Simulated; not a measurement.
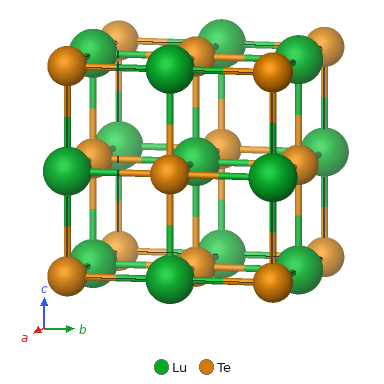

Structure drawing (ball-and-stick), viewed slightly off an axis. The frame is the conventional unit cell; atoms at its boundary are shown with their periodic copies.

Q: What composition does the cell have?

A: LuTe. The cell holds 4 Lu, 4 Te, counting shared atoms by their share.

Q: To which lattice type does it belong?

A: Face-centred cubic.

Q: Space group?

A: Fm-3m (No. 225), with Lu on 4b and Te on 4a.

Q: Which prototype does it follow?

A: Rock salt (NaCl type).

Q: Describe the coordination of Lu.

A: Each Lu has six Te in an octahedral arrangement.

Origin of the cell: a structure type known for this compound. The cell was then strained or its atoms displaced on purpose. It was the input of a calculation with the program.

The HSE06 single point behind this (2 atoms in its input) took 30 s (wall time) on 4 threads of Intel Xeon Platinum 8259CL (Skylake/Cascade Lake), with a peak memory of 2.1 GiB. The host was shared with other jobs. The program was a development build.
